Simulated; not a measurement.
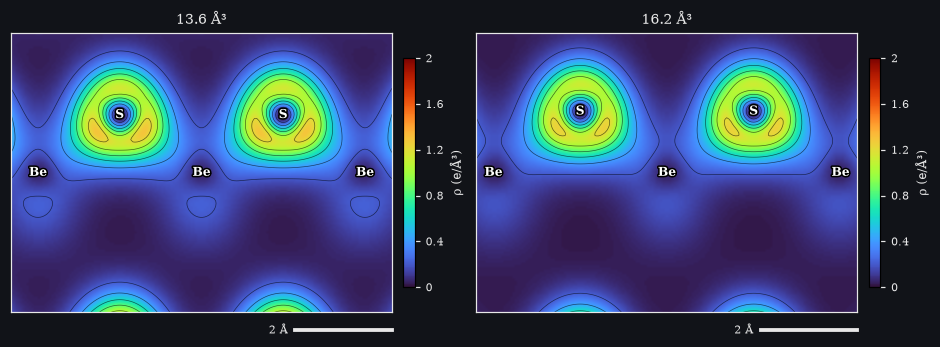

BeS. The valence pseudo-density of cells scaled evenly to different volumes (given per atom above each panel), on the (011̄) plane of each (indices in the axes of the cell below), at one length scale and on one colour scale.

Started from the zincblende prototype, which need not be the ambient phase.

Theory: DFT, PBE, plane waves, PAW.

The density is the valence pseudo-density of a PAW calculation; it isn't the true density close to the nuclei.

The largest cell:

```xyz
2
Lattice="0.0000 2.5317 2.5317 2.5317 0.0000 2.5317 2.5317 2.5317 0.0000" Properties=species:S:1:pos:R:3 pbc="T T T"
Be    0.0000    0.0000    0.0000
S     1.2658    1.2658    1.2658
```

| volume (Å³/atom) | Be–S contact in the plane (Å) | ρ at its midpoint (e/Å³) | pressure (GPa) | gap on the mesh (eV) | 
| --- | --- | --- | --- | --- |
| 13.58 | 2.066 | 0.711 | 6.9 | 2.99 | 
| 14.00 | 2.087 | ? | ? | ? | 
| 16.23 | 2.192 | 0.581 | −8.5 | 3.36 | 

Q: What values belong in the row with question marks?

A: Over the known rows ln ρ falls by 1.60 per Å of Be–S distance (the line through the two), which gives 0.687 e/Å³ at 2.087 Å; the calculation gives 0.688 e/Å³. For the pressure, a straight line in volume between the neighbouring rows gives 4.5 GPa; the calculation gives 3.4, lower because pressure rises ever faster on compression. For the gap on the mesh, a straight line in volume between the neighbouring rows gives 3.05 eV; the calculation gives 3.07.

Run times: 3 timed runs behind this (PBE single point; inputs of 2 atoms) needed 0.74 to 1 s of wall time each, on 2 threads of AMD EPYC 7R13 (Zen 3). Launch command: `dft run input.yaml --threads 2 --pin off --max-ram 29491MiB --backend cpu --events-out ev --progress --plain --runs-dir out`. The hosts were shared, so the times are rough. The program was a development build.
